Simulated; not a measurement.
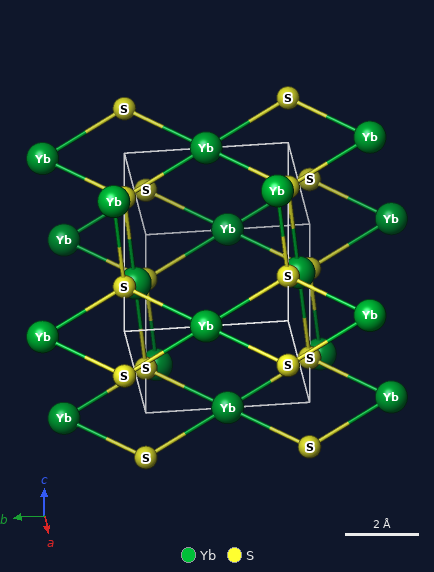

Starting structure of solid YbS (built on the PtS type). The picture is a ball-and-stick view of the cell of the calculation, seen from a free direction.

Level of theory: DFT PBEsol, scalar-relativistic, plane waves, PAW.

Input file:
```yaml
crystal:
  lattice:
    - [4.5805965712, 0.0, 0.0]
    - [0.0, 4.5805965712, 0.0]
    - [0.0, 0.0, 5.7028534655]
  atoms:
    - { symbol: Yb, position: [0.0, 0.5, 0.0] }
    - { symbol: Yb, position: [0.5, 0.0, 0.5] }
    - { symbol: S, position: [0.0, 0.0, 0.25] }
    - { symbol: S, position: [0.0, 0.0, 0.75] }
basis:
  ecutwfc: 420
  ecutrho_ratio: 4
kpoints:
  mp_grid: { grid: [8, 8, 6] }
hamiltonian:
  xc: pbesol
scf:
  occupations: { method: gaussian, width: 0.05 }
output:
  forces: true
  stress: true
  eigenvalues: true
relax:
  f_tol: 0.01
  max_steps: 60
  cell: { stress_tol: 0.04 }
```

Run as
```bash
dft run input.yaml --threads 4 --pin off --max-ram 4096MiB --backend cpu --events-out ev --progress --plain --runs-dir out
```

Predict the outcome.

Answer. No atom moves by more than 0.005 Å relative to the cell. The drawn cell changes as follows: a = b 4.581 → 3.980 Å (−13.1 %), c 5.703 → 7.182 Å (+25.9 %); the volume changes by −4.9 %. Near-neighbour distances that change, for instance: S3–S4 2.851 → 3.591 Å, Yb1–S3 2.698 → 2.680 Å. Among the angles between lasting bonds that change: S3–Yb1–S4 63.8° → 84.1°, S3–Yb1–S3 116.2° → 95.9°, Yb1–S3–Yb1 116.2° → 95.9°. The space group stays P4_2/mmc (No. 131). After 7 accepted moves (9 points after the start) the energy has fallen by 331 meV per atom. All forces vanish by symmetry, so only the cell relaxes. The pressure goes from −0.07 to 0.02 GPa. The SCF was repeated twice at an unchanged geometry on a basis and grid sized afresh for the cell, which shifted the energy by 7.3 meV per atom at most.

Final geometry:

```
Yb S
1.0
     3.98037    0.00000    0.00000
     0.00000    3.98037    0.00000
     0.00000    0.00000    7.18236
Yb S
2 2
Direct
  0.00000 0.50000 0.00000
  0.50000 0.00000 0.50000
  0.00000 0.00000 0.25000
  0.00000 0.00000 0.75000
```

The end point in the same view:

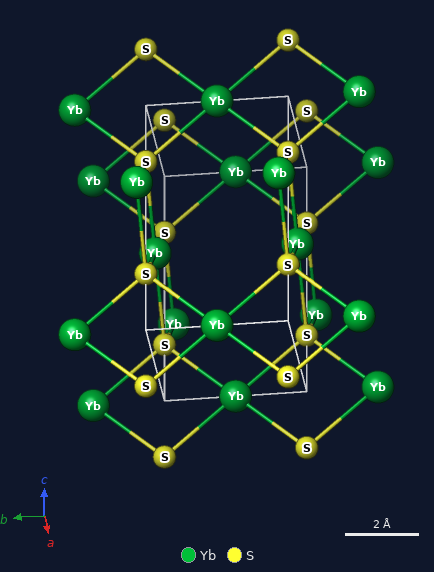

Limits of the set-up: 4f states are treated without a Hubbard U.

Cost: the PBEsol cell relaxation behind this (4 atoms in its input) needed 1.7 min on 4 threads of Arm Neoverse N1, with a peak memory of 0.58 GiB. The host was shared, so the time is rough. The program was a development build.
